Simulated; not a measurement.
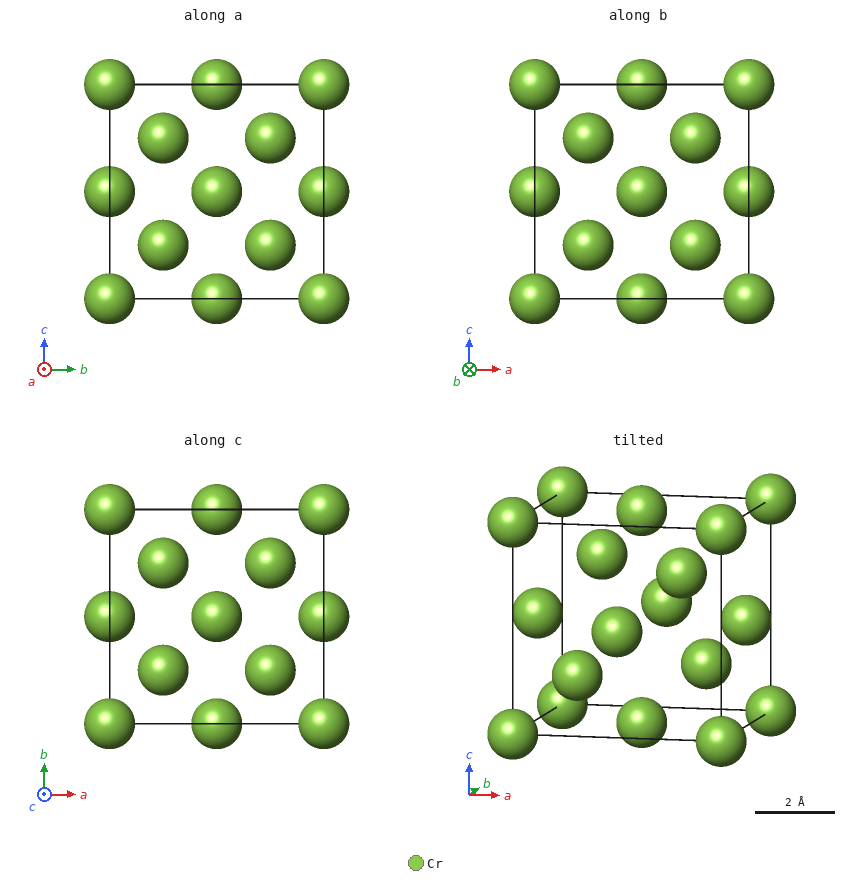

We look at a spheres-only model of the crystal along the a axis, along the b axis, along the c axis and slightly off an axis. The conventional unit cell is drawn as a box.

Lattice parameters: a = 5.4865 Å, b = 5.4865 Å, c = 5.4865 Å, α = 90.000°, β = 90.000°, γ = 90.000°.

> Express the structure as a CIF in P1 with every atom of the cell.

```cif
data_structure
_symmetry_space_group_name_H-M 'P 1'
_symmetry_Int_Tables_number 1
_cell_length_a 5.4865
_cell_length_b 5.4865
_cell_length_c 5.4865
_cell_angle_alpha 90.000
_cell_angle_beta 90.000
_cell_angle_gamma 90.000
_cell_volume 165.16
loop_
_atom_site_label
_atom_site_type_symbol
_atom_site_fract_x
_atom_site_fract_y
_atom_site_fract_z
_atom_site_occupancy
Cr1 Cr 0.7500 0.7500 0.2500 1
Cr2 Cr 0.0000 0.5000 0.5000 1
Cr3 Cr 0.7500 0.2500 0.7500 1
Cr4 Cr 0.0000 0.0000 0.0000 1
Cr5 Cr 0.2500 0.7500 0.7500 1
Cr6 Cr 0.5000 0.5000 0.0000 1
Cr7 Cr 0.2500 0.2500 0.2500 1
Cr8 Cr 0.5000 0.0000 0.5000 1
```

The structure was taken from a structure type filled with this element by a generator (whether the element takes this form wasn't checked). Earlier steps of the study may have refined or changed the cell and positions. The program was used for an electronic-structure calculation on it.

Run time: the BLYP equation of state behind this (2 atoms in its input) took 7.9 s of wall time on 2 threads (processor not recorded). The program was a development build.
